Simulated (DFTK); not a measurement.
Consider ZrB.

Input

```
using DFTK
using PseudoPotentialData
using Unitful, UnitfulAtomic
using LinearAlgebra, Printf
include("save.jl")
disable_threading()

# lattice vectors are the columns
lattice = austrip(1u"Å") * [    3.30628789            0.0            0.0;
                      0.0     3.35484189            0.0;
                      0.0            0.0     2.94334259]
symbols   = [:Zr, :B]
positions = [[0.0, 0.5, 0.14302014],
             [0.5, 0.0, 0.76846692]]
pseudopotentials = PseudoFamily("dojo.nc.sr.pbe.v0_4_1.standard.upf")
elements = Dict(s => ElementPsp(s, pseudopotentials) for s in unique(symbols))
atoms    = [elements[s] for s in symbols]

build_model(lattice, positions; symmetries=true) =
    model_DFT(lattice, atoms, positions;
              functionals=PBE(),
              temperature=austrip(0.05u"eV"),
              smearing=Smearing.FermiDirac(),
              symmetries)
Ecut  = 38.0  # hartree
kgrid = [8, 8, 9]
tol   = 1e-6
to_GPa = ustrip(uconvert(u"GPa", 1u"hartree/bohr^3"))

model = build_model(lattice, positions)
basis = PlaneWaveBasis(model; Ecut, kgrid)
display(basis)
scfres = self_consistent_field(basis;
                               tol,
                               nbandsalg=AdaptiveBands(model; n_bands_converge=12))
display(scfres.energies)
@printf "Fermi level: %.6f eV\n" ustrip(auconvert(u"eV", something(scfres.εF, NaN)))
forces = compute_forces_cart(scfres)
println("Forces (eV/Å)")
for (s, f) in zip(symbols, forces)
    @printf "%-3s %12.6f %12.6f %12.6f\n" s ustrip.(auconvert.(u"eV/Å", f))...
end
stress = compute_stresses_cart(scfres)
println("Stress (GPa)")
display(round.(stress * to_GPa; digits=4))
println("Levels at the first k-point (eV): ", round.(ustrip.(auconvert.(u"eV", scfres.eigenvalues[1][1:scfres.n_bands_converge])); digits=4))
save_scf!(scfres; forces, stress)
```

Launched as:

```sh
julia --threads=1 run.jl
```

Below, planes, directions and counts refer to the conventional cell (a = 3.31 Å, b = 3.35 Å, c = 2.94 Å, α = 90.00°, β = 90.00°, γ = 90.00°).

Space group Pmm2; a generated structure, not necessarily the stable one; computed pressure about −16 GPa in this cell.

Theory: Kohn-Sham DFT of a periodic cell, PBE, dojo.nc.sr.PBE.v0_4_1.standard.upf in DFTK.

### Predict the valence pseudo-density between the atoms.

Zr–B (2.60 Å): ρ at the midpoint is about 0.29 e/Å³.
Zr–Zr (2.94 Å): the density is about 0.26 e/Å³ at the midpoint.
Zr–B (2.99 Å): ρ is about 0.16 e/Å³ halfway.

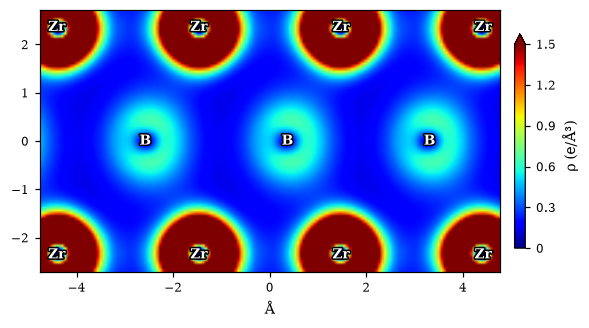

Computed valence pseudo-density on the (11̄0) plane of the conventional cell. 

The density is the valence pseudo-density of a pseudopotential calculation; it isn't the true density close to the nuclei.

Cost: the PBE single point behind this (2 atoms in its input) needed 4.1 min of wall time on one thread of Intel Xeon 6975P-C (Granite Rapids). The host was shared, so the time is rough.
